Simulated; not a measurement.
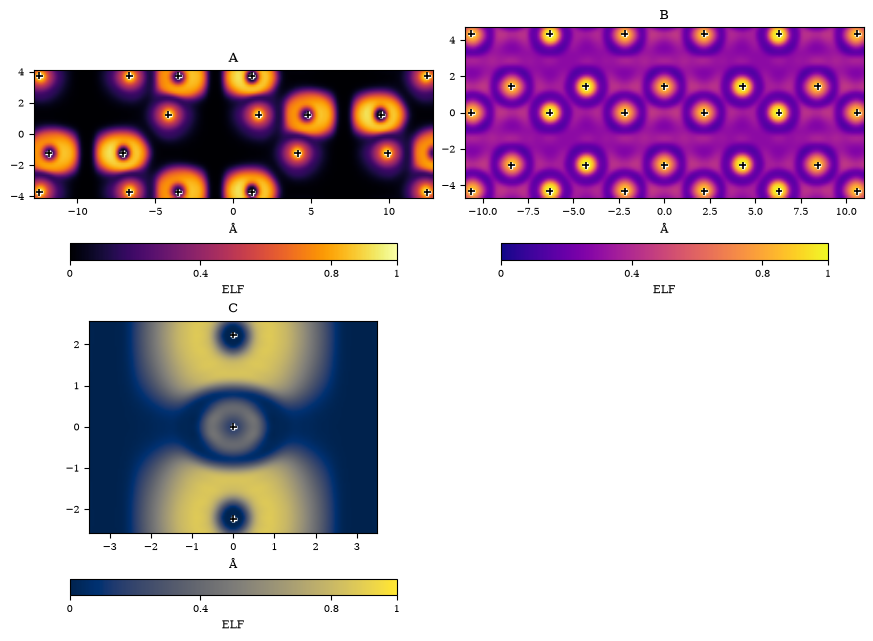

The electron localisation function of 3 systems, each on a plane through atoms (crosses mark nuclei in the plane).

Method: DFT PBE, scalar-relativistic, plane waves, PAW.

System 1: MgS, the (100) plane of the conventional cell. Space group P6/mmm; a structure generated by program, which may or may not match a known phase.

```cif
data_structure
_symmetry_space_group_name_H-M 'P 1'
_symmetry_Int_Tables_number 1
_cell_length_a 6.2914
_cell_length_b 6.2914
_cell_length_c 4.4548
_cell_angle_alpha 90.000
_cell_angle_beta 90.000
_cell_angle_gamma 120.000
_cell_volume 152.71
loop_
_atom_site_label
_atom_site_type_symbol
_atom_site_fract_x
_atom_site_fract_y
_atom_site_fract_z
_atom_site_occupancy
Mg1 Mg 0.00000 0.00000 0.00000 1
S1 S 0.00000 0.00000 0.50000 1
```

System 2: Cd₂SeS, the (110) plane of the conventional cell. Space group R3m; a structure generated by program, which may or may not match a known phase.

System 3: Fe₃Co₂, the (110) plane of the conventional cell. Space group P6₃/mmc; a structure generated by program, which may or may not match a known phase; spin-polarised.

```xyz
10
Lattice="2.5038 0.0000 0.0000 -1.2519 2.1683 0.0000 0.0000 0.0000 21.2397" Properties=species:S:1:pos:R:3 pbc="T T T"
Fe    0.0000    1.4456   15.9298
Fe    0.0000    1.4456    3.1227
Fe    0.0000    1.4456    7.4972
Fe    1.2519    0.7228   18.1170
Fe    1.2519    0.7228    5.3099
Fe    1.2519    0.7228   13.7425
Co    0.0000    1.4456   20.2440
Co    0.0000    1.4456   11.6156
Co    1.2519    0.7228    0.9957
Co    1.2519    0.7228    9.6241
```

Q: Which map belongs to which system?

A: Panel A is system 2, Cd₂SeS: the plane holds Cd, Se and S. Cd–S (2.54 Å): the ELF peaks at about 0.85 in the valence shell of S, 0.8 Å from its nucleus, and is about 0.35 at the midpoint. Panel B is system 3, Fe₃Co₂: the plane holds Fe and Co. Co–Co (2.46 Å): the ELF is about 0.25 at the midpoint (no localised pair shows between them). Panel C is system 1, MgS: the plane holds Mg and S. Mg–S (2.23 Å): the ELF peaks at about 0.85 in the valence shell of S, 0.9 Å from its nucleus, and falls to about 0.10 next to Mg (a closed-shell, largely ionic contact).

Cost: 3 timed runs behind this (PBE cell relaxation; inputs of 2 to 10 atoms) took 3.8 s to 9.3 min of wall time each, on one thread of Intel Xeon 6975P-C (Granite Rapids). Launch command: `dft run input.yaml --threads 1 --pin off --max-ram 2560MiB --backend cpu --events-out ev --progress --plain --runs-dir out`. The hosts were shared, so the times are rough. The program was a development build.
